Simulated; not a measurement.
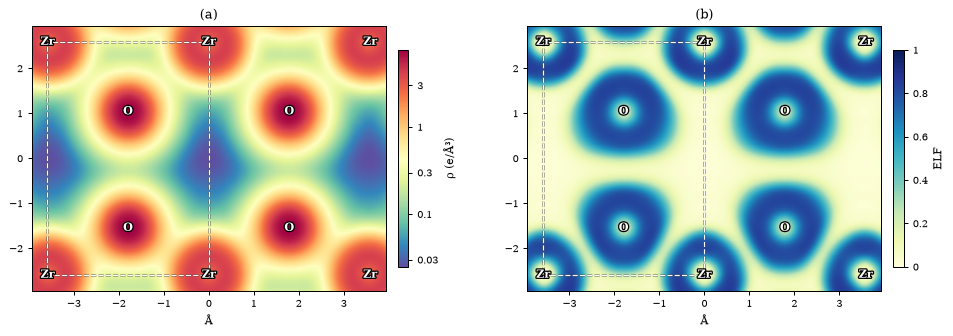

The picture shows: ZrO2. (a) valence charge density (pseudo); (b) ELF on the (010) plane of the conventional cell.

Space group P4₂/nmc; a generated structure, not necessarily the stable one.

Computed with DFT PBEsol, scalar-relativistic, plane waves, PAW.

In a PAW calculation such maps are meaningful between the atoms, not at the nuclei.

```yaml
crystal:
  lattice:
    - [3.58438, 0.00000, 0.00000]
    - [0.00000, 3.58438, 0.00000]
    - [0.00000, 0.00000, 5.17784]
  atoms:
    - { symbol: Zr, position: [0.00000, 0.00000, 0.00000] }
    - { symbol: Zr, position: [0.50000, 0.50000, 0.50000] }
    - { symbol: O, position: [0.00000, 0.50000, 0.20133] }
    - { symbol: O, position: [0.00000, 0.50000, 0.70133] }
    - { symbol: O, position: [0.50000, 0.00000, 0.29867] }
    - { symbol: O, position: [0.50000, 0.00000, 0.79867] }
```

Describe what can be read from this map.

Answer.
- The plane passes through Zr and O nuclei.
- Zr–O (2.07 Å): ρ is about 0.73 e/Å³ halfway; the ELF peaks at about 0.85 in the valence shell of O, 0.6 Å from its nucleus, and drops to about 0.25 between the two atoms (no localised pair shows between them).
- Zr–O (2.37 Å): ρ at the midpoint is about 0.35 e/Å³; the ELF peaks at about 0.85 in the valence shell of O, 0.6 Å from its nucleus, and drops to about 0.10 between the two atoms: no shared electron pair shows on this line.
- Between the atoms the lowest density in this plane is 0.02 e/Å³.
- The features right at Zr lie inside the PAW spheres, where the map follows smoothed inner orbitals and isn't to be read closely.

Does the calculation give a band gap?

Answer. It is gapped, with a Kohn–Sham gap of 4.0 eV on the k-point mesh (the band edges may lie off the mesh, which would make the gap smaller).

Cost: the PBEsol cell relaxation behind this (6 atoms in its input) needed 8.3 s of wall time on 4 threads of Intel Xeon Platinum 8375C (Ice Lake), with a peak memory of 0.52 GiB. The command was `dft run input.yaml --threads 4 --pin off --max-ram 8192MiB --backend cpu --events-out ev --progress --plain --runs-dir out`. The host was shared with other jobs. The program was a development build.
